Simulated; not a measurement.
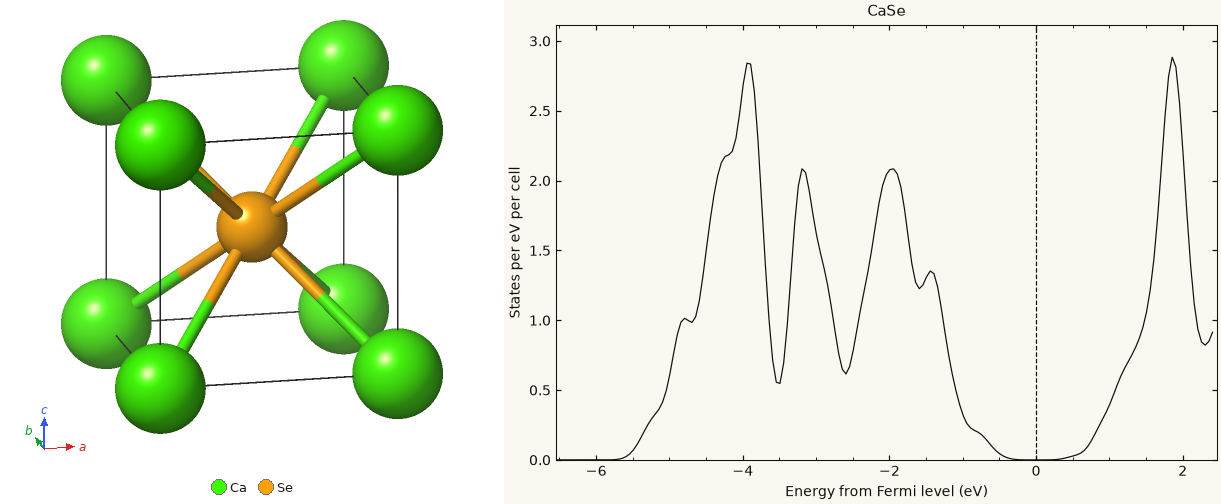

Density of states of CaSe, space group P4/mmm, 2 atoms in the cell, CsCl type, uniaxial (x) strain +4.0%, beside the structure. Level of theory: DFT, r2SCAN, plane waves, PAW, no spin polarisation, 8×8×8 k mesh. Energies are counted from the Fermi level, put mid-gap where there is a gap. The curve is built from the levels of the k mesh with Gaussians 0.3 eV wide, which also blur the band edges.

There is a gap; over the k points computed it is 1.09 eV (direct among those points). The upper group of valence states starts about 4.9 eV under the valence-band top (which lies at −0.5 eV on this axis), with a gap beneath it; it holds about 6 electrons a cell. Within the window shown, the tallest peak of the filled states lies 3.4 eV under the valence-band top, at about 2.8 states per eV and cell.

Run time: the r2SCAN single point behind this (2 atoms in its input) took 5.7 s of wall time on 4 threads of Arm Neoverse N1. The host was shared, so the time is rough. The program was a development build.
